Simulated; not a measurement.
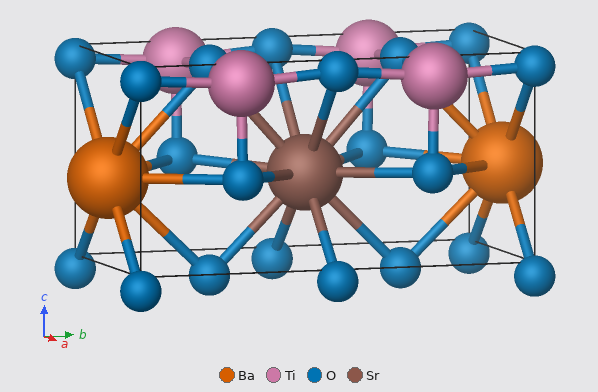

The crystal in a ball-and-stick representation, seen slightly off an axis. One conventional unit cell is framed, with atoms on its boundary repeated.

BaSrTi₂O₆, space group Pmm2 (No. 25), a = 3.940 Å, b = 7.876 Å, c = 4.010 Å, α = 90.00°, β = 90.00°, γ = 90.00°. Source of the structure: a structure type filled with these elements by a generator (whether the compound takes this form wasn't checked). Earlier steps of the study may have refined or changed the cell and positions. It was the input of a calculation with the program.

This one geometry was computed with an electronic-structure code (DFT, plane waves, PAW) at five levels of theory: PBE with spin-orbit coupling, r2SCAN, HSE06, PBE0 and PBE. It was relaxed beforehand with r2SCAN.

> Which level gives the highest pressure at this volume, and what does that say about its equilibrium volume?

Highest: PBE with spin-orbit coupling (3.6 GPa) and PBE (3.6 GPa), which points to the largest equilibrium volume. Lowest, with the smallest volume: HSE06 (-1.9 GPa) and PBE0 (-2.0 GPa). Levels within 0.5 GPa of each other can't be told apart.

> How does the band gap change with the level of theory?

PBE with spin-orbit coupling: a gap of 1.89 eV, indirect; PBE: a gap of 1.89 eV, indirect; r2SCAN: a gap of 2.26 eV, indirect; HSE06: a gap of 3.34 eV, indirect; PBE0: a gap of 4.08 eV, indirect.

> Collect the results in a table.

| level | cutoff (eV) | k-mesh of the run's cell | gap (eV) | pressure (GPa) |
| --- | --- | --- | --- | --- |
| PBE with spin-orbit coupling | 420 | 6×4×6 | 1.89 | 3.6 |
| r2SCAN | 500 | 6×4×6 | 2.26 | 0.0 |
| HSE06 | 420 | 4×2×4 | 3.34 | -1.9 |
| PBE0 | 420 | 4×2×4 | 4.08 | -2.0 |
| PBE | 420 | 6×4×6 | 1.89 | 3.6 |

Gaps are taken on the k-mesh, the band path or extra points of each run.

Time and hardware: 5 timed runs behind this (inputs of 10 atoms) needed 15 to 55 s of wall time each (median 32 s), on 2 threads of AMD EPYC 7R13 (Zen 3), plus one NVIDIA H100 GPU for 3 of the runs. Of these: PBE band structure, 29 s on 2 threads; r2SCAN single point, 32 s on 2 threads; PBE0 single point, 52 s on one NVIDIA H100 GPU, with 2 threads; HSE06 single point, 55 s on one NVIDIA H100 GPU, with 2 threads. Each time covers all that its run computed. The hosts were shared, and the program was a development build.
